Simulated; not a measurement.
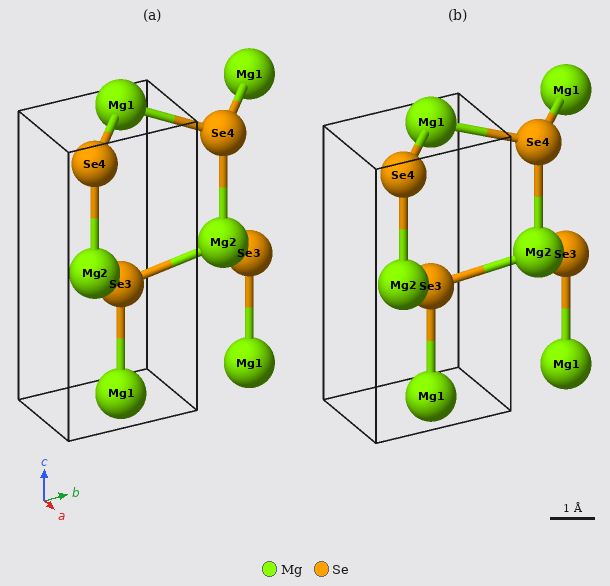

Left: solid MgSe (built on the wurtzite type) at its r2SCAN-relaxed geometry. Right: the same structure after one change, at the same scale. The picture is a ball-and-stick view of the cell of the calculation, repeated 1 × 2 × 1 with one cell outlined, seen slightly off an axis.

Theory: DFT, r2SCAN, plane waves, PAW. Set-up: plane-wave cutoff 500 eV; k-point mesh 12 × 12 × 4; occupations fixed; no spin polarisation.

What distinguishes the right structure from the left one?

Answer. The cell is strained by −5.1 % along c and +5.0 % across it (volume +4.6 %). The atoms and the free axis were relaxed with r2SCAN under that strain, and this is a single point on that geometry.

And its effect?

Answer. Some distances before and after: Mg–Se 2.576 → 2.595 to 2.638 Å. The space group stays P6_3mc (No. 186). Energy change: +31.2 meV per atom. The pressure goes from 0.0 to −2.4 GPa. The principal stresses (compression positive) are 0.0 GPa along c and −3.6 GPa across it. The forces stay under 0.01 eV/Å.

Timing: two timed runs behind this (r2SCAN single point; inputs of 4 atoms) took 14 s of wall time each, on 4 threads of Intel Xeon at 2.7 GHz. Launch command: `dft run input.yaml --threads 4 --pin off --max-ram 4608MiB --backend cpu --events-out ev --progress --plain --runs-dir out`. The hosts were shared, so the times are rough. The program was a development build.
